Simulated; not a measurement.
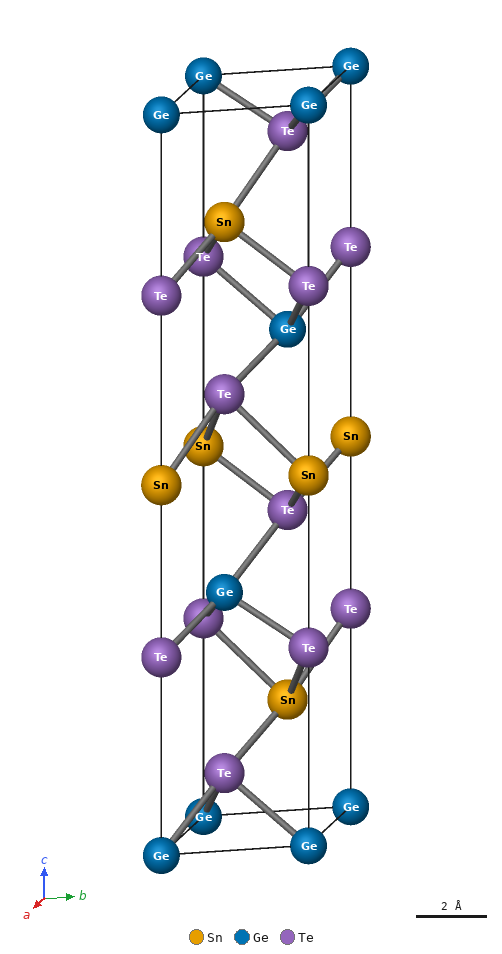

The crystal in a ball-and-stick representation, seen slightly off an axis. The wireframe shows the conventional unit cell. Cell: a = 4.37 Å, b = 4.37 Å, c = 22.16 Å, α = 90.00°, β = 90.00°, γ = 120.00°.

Origin of the cell: a structure type filled with these elements by a generator (whether the compound takes this form wasn't checked). Earlier steps of the study may have refined or changed the cell and positions. The program was used for an electronic-structure calculation on it.

Q: In words:

A: The stoichiometry is SnGeTe$_{2}$. The symmetry is that of R3m (No. 160), on a rhombohedral (trigonal R) lattice. Atoms per cell: 12 (3 Sn, 3 Ge, 6 Te). Sn is coordinated by six Te in a distorted octahedral arrangement at about 3.1 to 3.4 Å. Each Ge has six Te in a distorted octahedral arrangement at about 2.9 to 3.2 Å. Each Te atom is coordinated by three Sn and three Ge in a distorted octahedral arrangement (about 3.1 to 3.4 Å to Sn, 2.9 to 3.2 Å to Ge). The bonds build a three-dimensional framework.

Theory: DFT PBE, scalar-relativistic, plane waves, PAW. Numerical settings: a 420 eV plane-wave basis, k-points about 0.14 Å⁻¹ apart, Gaussian smearing of 0.02 eV, no spin polarisation.

Q: Metal or not?

A: A semiconductor at this level, with a gap of 0.44 eV, indirect.

Q: What does a Bader analysis give?

A: Sn +0.62 e; Ge +0.42 e; Te -0.55 to -0.49 e.

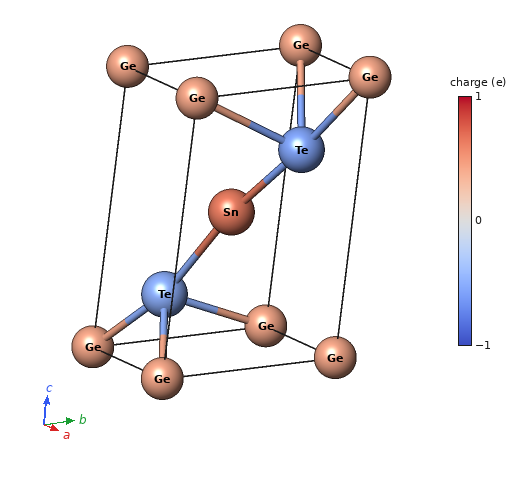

The atoms coloured by those charges. The run's cell of 4 atoms is drawn in a reduced setting, so axes and origin can differ from the first picture.

Q: Does this geometry sit at a stationary point of the energy?

A: Yes. All forces vanish to within 0.01 eV/Å. The pressure is 0.0 GPa, close to zero.

Timing: the PBE single point behind this (4 atoms in its input) took 3.2 min on one thread of Intel Xeon 6975P-C (Granite Rapids), with a peak memory of 1.7 GiB. The command was `dft run input.yaml --threads 1 --pin off --max-ram 3072MiB --backend cpu --events-out ev --progress --plain --runs-dir out`. The host was shared with other jobs. The program was a development build.
